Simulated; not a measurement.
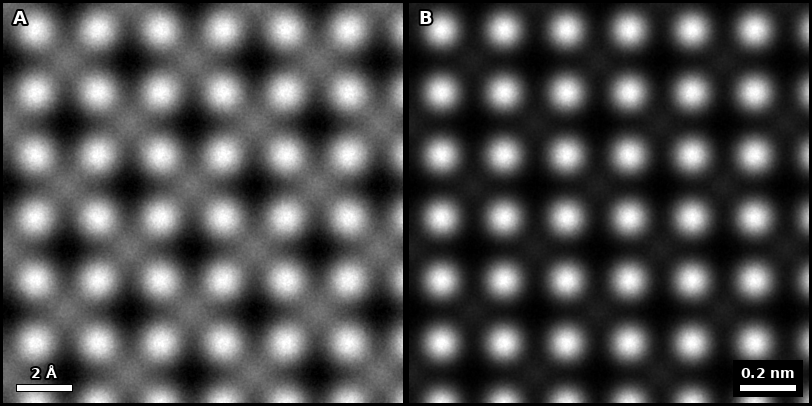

Two simulated images of the same area of Ti2C (Pn-3m, No. 224) along [001], with a probe of 1.03 Å. One is incoherent Z contrast (Z^1.7 per atom), the other the projected potential of neutral atoms blurred by the probe (iDPC-like, thin sample). Brightness is counted from the darkest point of the image. Shot noise was added. Atomic positions: a calculation's starting geometry; the starting structure was generated, so it need not be a known form of this composition.

### Which panel is which, and how can one tell?

B is the Z-contrast image and A the potential image. The columns of 1 C per repeat reach about 11 % of the brightest peak (1 Ti) in B but about 45 % in A, mainly since the potential grows much more slowly with atomic number.

The PBE single point behind this (6 atoms in its input) took 2.9 min on one thread of Intel Xeon Platinum 8259CL (Skylake/Cascade Lake), with a peak memory of 0.53 GiB. The host was shared, and the program was a development build.
